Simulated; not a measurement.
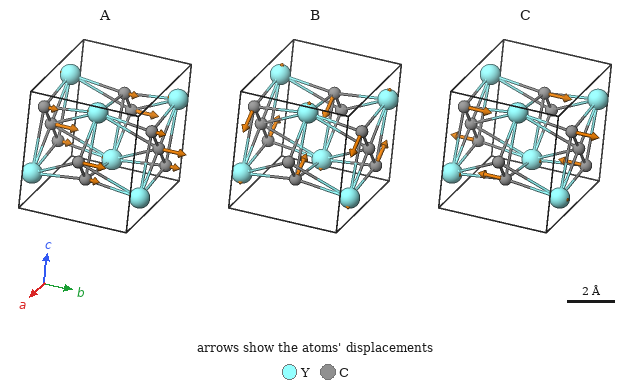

Modes of a crystal of Y2C3 (a generated structure), space group C2/m (No. 12), at the zone centre. The orange arrows are the displacements of the atoms (eigenvector over the root of the mass), of arbitrary overall length and sign. A ball-and-stick model of the conventional cell (2 times the calculation's cell), seen from a free direction. Lengths and directions refer to the drawn axes.

Method: DFT PBE, scalar-relativistic, plane waves, PAW.

The frequencies depend somewhat on the k-mesh and the smearing.

Question: Give the symmetry species and the selection rules of each.

Answer: A is A_u, infrared-active by symmetry (251 cm⁻¹). B is A_g, Raman-active by symmetry (295 cm⁻¹). C is B_g, Raman-active by symmetry (383 cm⁻¹). The crystal has a centre of inversion, so no mode is both. In a metal the free carriers screen the infrared response.

Time and hardware: the PBE phonon run behind this took 17 min of wall time on one thread of Arm Neoverse V2, with a peak memory of 1.6 GiB. The host was shared with other jobs. The program was a development build.
